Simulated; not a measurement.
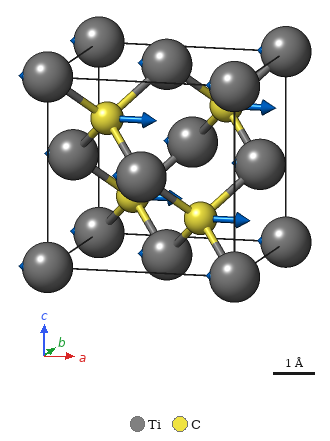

One vibrational mode of solid TiC (a generated structure) at a fixed volume at the zone centre. The blue arrows are the displacements of the atoms (eigenvector over the root of the mass), of arbitrary overall length and sign. The picture is a ball-and-stick view of the conventional cell (4 times the calculation's cell), seen slightly off an axis. Lengths and directions refer to the drawn axes.

All numbers below come from an electronic-structure code, DFT PBE, scalar-relativistic, plane waves, PAW.

The input:
```yaml
crystal:
  lattice:
    - [0.0, 2.4057, 2.4057]
    - [2.4057, 0.0, 2.4057]
    - [2.4057, 2.4057, 0.0]
  atoms:
    - { symbol: Ti, position: [0.0, 0.0, 0.0] }
    - { symbol: C, position: [0.25, 0.25, 0.25] }
basis:
  ecutwfc: 420
kpoints:
  mp_grid: { grid: [12, 12, 12] }
hamiltonian:
  xc: pbe
scf:
  occupations: { method: fixed }
output:
  eigenvalues: true
phonons:
  method: dfpt
  dielectric: true
  rigid_motions: translations
  eigenvectors: true
```

Launched with:
```bash
dft run input.yaml --threads 1 --pin off --max-ram 1228MiB --backend cpu --events-out ev --progress --plain --runs-dir out
```

Frequencies are those without the non-analytic (LO–TO) term.

What mode is this, and where does it lie in the spectrum?

This is the T₂ mode (triply degenerate; one member of the set is drawn) at 499 cm⁻¹, the only optical level, infrared- and Raman-active by symmetry. The C sublattice moves against the Ti sublattice, along a; the kinetic energy is shared as C 80 %, Ti 20 %. Its infrared intensity is 150 (D/Å)²/amu for the set. The value is the transverse one; the longitudinal partner lies at 665 cm⁻¹.

The PBE phonon run behind this needed 2.2 min of wall time on one thread (processor not recorded). The program was a development build.
